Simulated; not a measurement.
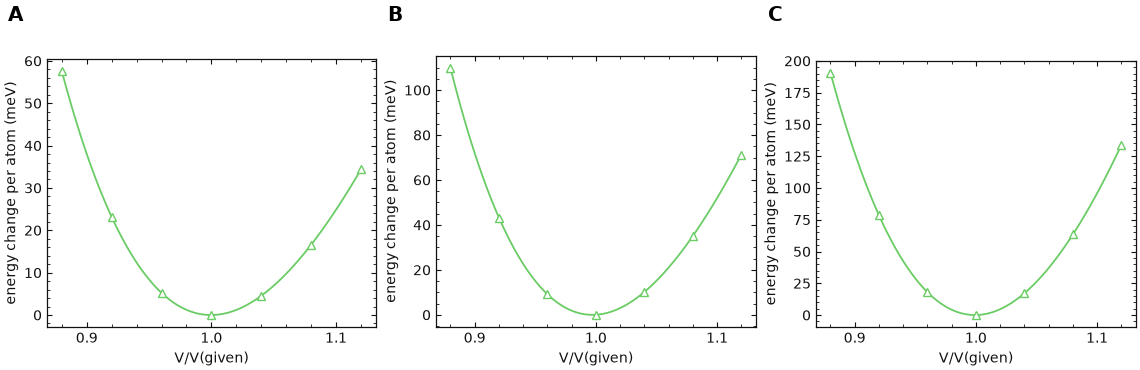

Each panel shows the energy change per atom against V/V(given) for one of these solids: Pd, Pm-3m (No. 221), 18.5 Å³/atom; Ta, P6_3/mmc (No. 194), 19.1 Å³/atom; Zn, P6_3/mmc (No. 194), 15.9 Å³/atom.

Calculation: plane-wave DFT, scalar-relativistic PAW made under PBE with cores redone for the functional, no dispersion; the given relaxed cell is scaled uniformly, energy at zero smearing counts from the unscaled cell, pressure at the given Fermi-Dirac smearing is positive in compression. Level: RPBE, no spin polarisation.

Which panel belongs to which solid?

Answer. A is Zn (energy change per atom from 0.00 meV to 57.52 meV, V0 15.91 Å³/atom, B0 61.2 GPa); B is Pd (energy change per atom from 0 meV to 110 meV, V0 18.44 Å³/atom, B0 105 GPa); C is Ta (energy change per atom from 0 meV to 191 meV, V0 19.11 Å³/atom, B0 184 GPa).

Timing: 21 timed runs behind this (RPBE equation of state) took 1 to 8 s of wall time each (median 3.6 s), on 2 threads of Intel Xeon Platinum 8259CL (Skylake/Cascade Lake), where recorded. Some hosts were shared, and the program was a development build.
